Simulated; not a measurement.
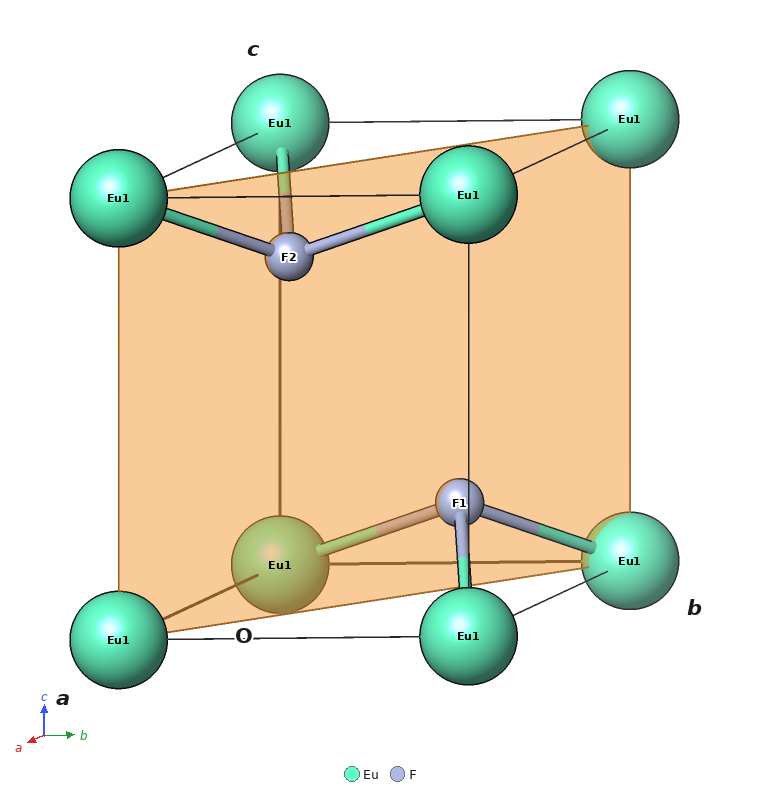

For EuF₂, the end point of a relaxation at fixed volume with the program, DFT PBE, scalar-relativistic, plane waves, PAW; the starting structure was generated, so it need not be a known form of this composition: the shaded plane is a symmetry element of the crystal. Geometry calculated from the standardised cell; symmetry tolerance 0.002 Å.

a = 3.907 Å, b = 3.907 Å, c = 5.078 Å, α = 90.00°, β = 90.00°, γ = 120.00°.

| atom | x | y | z |
| --- | --- | --- | --- |
| Eu1 | 0.0000 | 0.0000 | 0.0000 |
| F1 | 0.3333 | 0.6667 | 0.1916 |
| F2 | 0.6667 | 0.3333 | 0.8084 |

**Is it a mirror or a glide plane, and what is the operation?**

It is a mirror plane, parallel to (1 1 0), through (1/2, 1/2, 1/2): x, y, z → −y+1, −x+1, z.

**Onto which atom does it carry each atom (up to whole multiples of a, b and c)?**

Eu1 → Eu1, F1 → F1, F2 → F2.

The PBE fixed-volume relaxation behind this (3 atoms in its input) took 2.7 min (wall time) on 2 threads (processor not recorded). Command: `dft run input.yaml --threads 2 --pin off --max-ram 2662MiB --backend cpu --events-out ev --progress --plain --runs-dir out`. The program was a development build.
